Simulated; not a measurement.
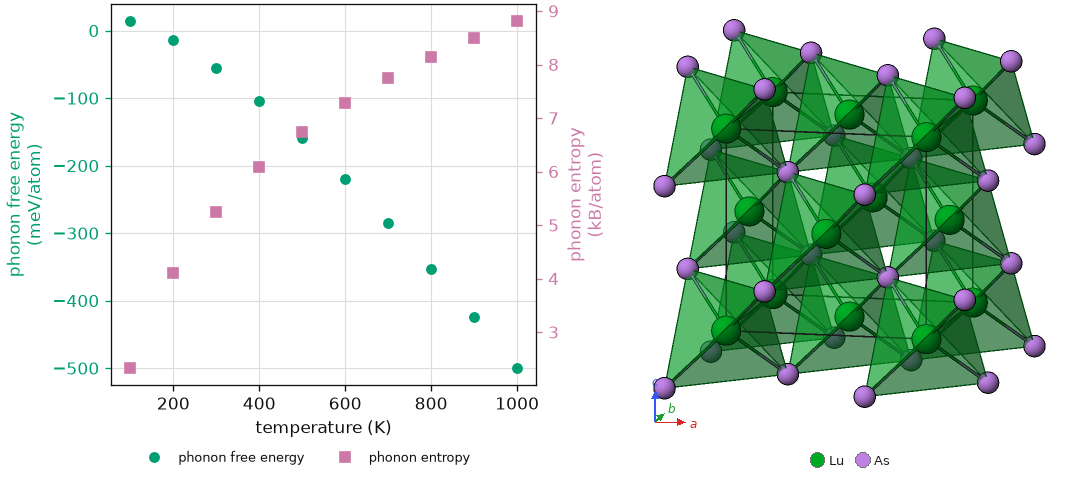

**Figure.** Phonon free energy and phonon entropy against temperature for LuAs, space group F-43m (No. 216) (cell built by us, not taken from a database). The conventional cell is drawn beside the plot.

The phonon free energy falls from 14 meV/atom at temperature 100 K to −499 meV/atom at 1000 K. The phonon entropy rises from 2.333 kB/atom at temperature 100 K to 8.806 kB/atom at 1000 K. The zero point phonon energy is 23.1 meV/atom.

Calculation: plane-wave density functional theory, PAW datasets, Gaussian smearing 0.05 eV: harmonic lattice thermodynamics at fixed volume from displacements in the supercell given; kB is Boltzmann's constant. Level: PBEsol, no spin polarisation.

PAW set soft_2; wave cutoff 420 eV; symmetry use detected; k mesh of unit cell 6×6×6; supercell (2, 2, 2).

Cell as given: a = 4.429 Å, b = 4.429 Å, c = 4.429 Å, α = 60.00°, β = 60.00°, γ = 60.00°; 2 atoms.

Time and hardware: the PBEsol phonon run behind this took 98 s of wall time on 4 threads of Arm Neoverse V2, with a peak memory of 2.2 GiB. The host was shared, and the program was a development build.
